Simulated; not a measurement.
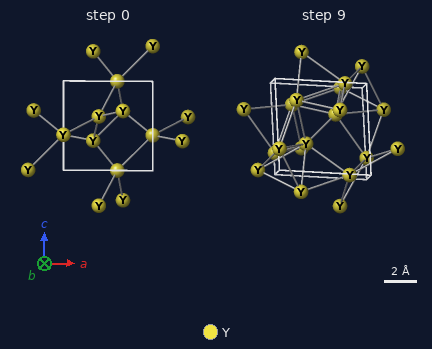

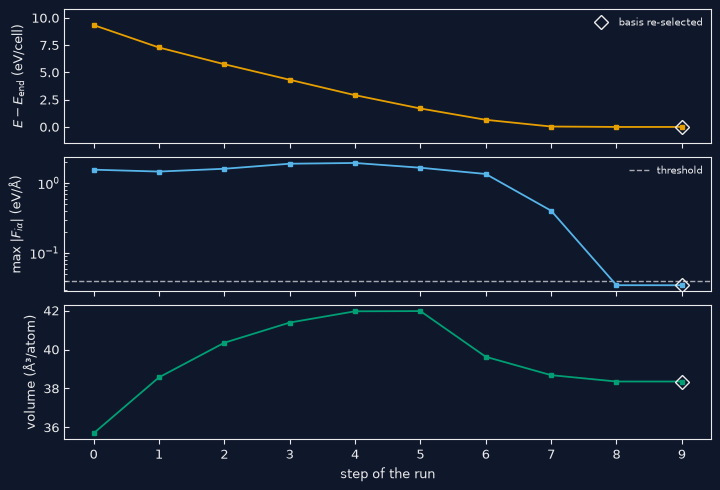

First and last geometry of a relaxation of crystalline Y (built on the random type) (coarse preliminary run), with the history of the run. Style: ball-and-stick. Shown: the cell of the calculation, along the b axis.

Case: random cell with space group R32 (No. 155).

Computed with DFT PBE, scalar-relativistic, plane waves, PAW. Set-up: plane-wave cutoff 420 eV; k-point mesh 3 × 3 × 3; occupations gaussian; smearing width 0.1 eV; no spin polarisation; cell and atoms relaxed; force threshold 0.04 eV/Å; at most 70 steps.

### Read the history and describe the run.

It converged. The energy falls by 9.346 eV per cell of the calculation in 8 accepted moves (9 points after the start). The largest force component goes from 1.6 to 0.035 eV/Å. Pressure: 9.24 GPa at the start and 0.12 GPa at the end. At 1 point the geometry stayed and the basis and grid were re-selected for the new cell (energy shift of 0.1 meV per cell of the calculation at most each time). The largest moves relative to the cell, 1.48 Å, are those of Y atoms. Cell: a = b = c 5.630 → 5.799 Å (+3.0 %), α 90.3° → 95.8°, β 90.3° → 95.8°, γ 90.3° → 95.8°. Volume +7.5 %. Some distances before and after: Y–Y 5.479 → 3.344 Å, Y–Y 4.522 → 3.472 Å, Y–Y 2.450 → 3.435 Å, Y–Y 3.345 → 3.404 Å. New near contacts form: Y–Y (4.52 → 3.47 Å), Y–Y (5.48 → 3.34 Å). Bond angles that change, for instance: Y–Y–Y 140.4° → 92.7°, Y–Y–Y 101.4° → 61.0°, Y–Y–Y 154.0° → 131.2°. The space group stays R32 (No. 155).

| step | E − E(0), meV/atom | largest force component, eV/Å | pressure, GPa | volume, Å³/atom | note |
| --- | --- | --- | --- | --- | --- |
| 0 | 0.00 | 1.5613 | 9.24 | 35.696 |  |
| 1 | -411.68 | 1.4673 | 5.60 | 38.570 |  |
| 2 | -718.62 | 1.6087 | 3.45 | 40.347 |  |
| 3 | -1003.40 | 1.8999 | 2.00 | 41.382 |  |
| 4 | -1286.37 | 1.9473 | 0.50 | 41.961 |  |
| 5 | -1530.62 | 1.6651 | -0.73 | 41.972 |  |
| 6 | -1738.06 | 1.3546 | -0.58 | 39.627 |  |
| 7 | -1861.59 | 0.4037 | -0.25 | 38.683 |  |
| 8 | -1869.13 | 0.0347 | 0.12 | 38.357 |  |
| 9 | -1869.16 | 0.0346 | 0.12 | 38.357 | same geometry, new basis |

Limits of the set-up: the k-point mesh may be coarse for a cell with partly filled bands.

Run time: the PBE cell relaxation behind this (5 atoms in its input) took 19 s on one thread (processor not recorded). The program was a development build.
